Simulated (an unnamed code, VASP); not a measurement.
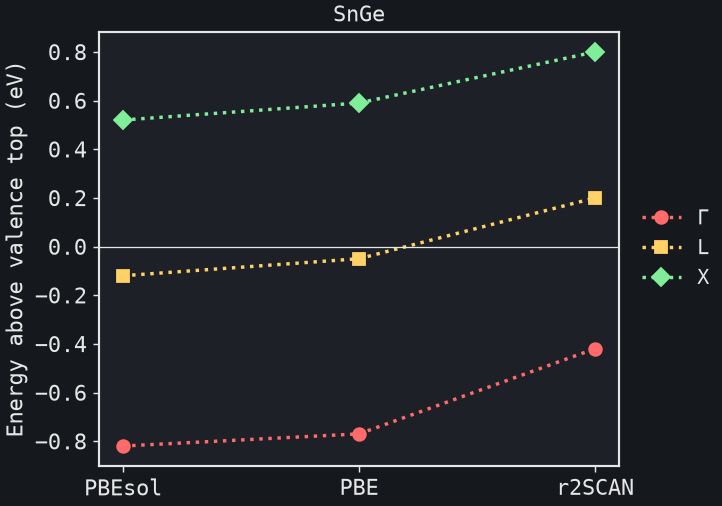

Lowest conduction level at each named k point, counted from the valence-band top at Γ, by several methods on one cell of zincblende SnGe, space group F-43m, 2 atoms in the primitive cell, relaxed with r2SCAN; cubic a = 6.131 Å. All runs are without spin-orbit coupling and carry no moments. A negative value at Γ means that the s-like level, then filled, lies under the p-like triplet: the bands are inverted and there is no gap.

| method | program | Γ (eV) | L (eV) | X (eV) |
| --- | --- | --- | --- | --- |
| PBEsol | VASP | −0.82 | −0.12 | 0.52 |
| PBE | unnamed code | −0.77 | −0.05 | 0.59 |
| r2SCAN | unnamed code | −0.42 | 0.20 | 0.80 |

### What does PBE0 give? It was run as: PBE0, unnamed-code PAW set, 6×6×6 k mesh, 420 eV cutoff, Fermi-Dirac smearing of 0.02 eV (unnamed code).

PBE0 gives 0.41 eV at Γ, 1.04 eV at L and 1.63 eV at X, which is +1.18 eV from PBE at Γ.

### Which methods leave a gap at Γ?

PBE0 (0.41 eV); under PBEsol, PBE and r2SCAN the bands are inverted and the gap is closed.

### Does PBE0 shift these levels rigidly from PBE?

The shifts are +1.18 eV at Γ, +1.09 eV at L and +1.04 eV at X: a spread of 0.14 eV on a mean of 1.10 eV, so one shift describes them well.

Settings. PBEsol: VASP PAW recommended PBE set, 8×8×8 k mesh, 520 eV cutoff, Fermi-Dirac smearing of 0.02 eV (VASP). PBE: unnamed-code PAW set, 8×8×8 k mesh, 420 eV cutoff, Fermi-Dirac smearing of 0.02 eV (unnamed code). r2SCAN: unnamed-code PAW set, 8×8×8 k mesh, 500 eV cutoff, Fermi-Dirac smearing of 0.02 eV (unnamed code).

These are four of the 5 methods that were run on this cell. The runs come from different programs and meshes, which adds differences of its own. Spin-orbit coupling is left out, which matters for Sn and Ge. The cell was built by a generator and needn't be a form met in nature. PBEsol, r2SCAN and PBE0: the PAW data sets were made with another functional. Semilocal functionals understate gaps, so an inversion may be the functional's error.

Wall times: PBE single point in the unnamed code, 2.4 s on 2 threads; r2SCAN single point in the unnamed code, 5.7 s on 2 threads; PBE0 single point in the unnamed code, 2.4 min on 2 threads. They ran on Intel Xeon 6975P-C (where recorded). The times give a sense of scale, and aren't a controlled comparison. Some hosts were shared, and the unnamed code was a development build.
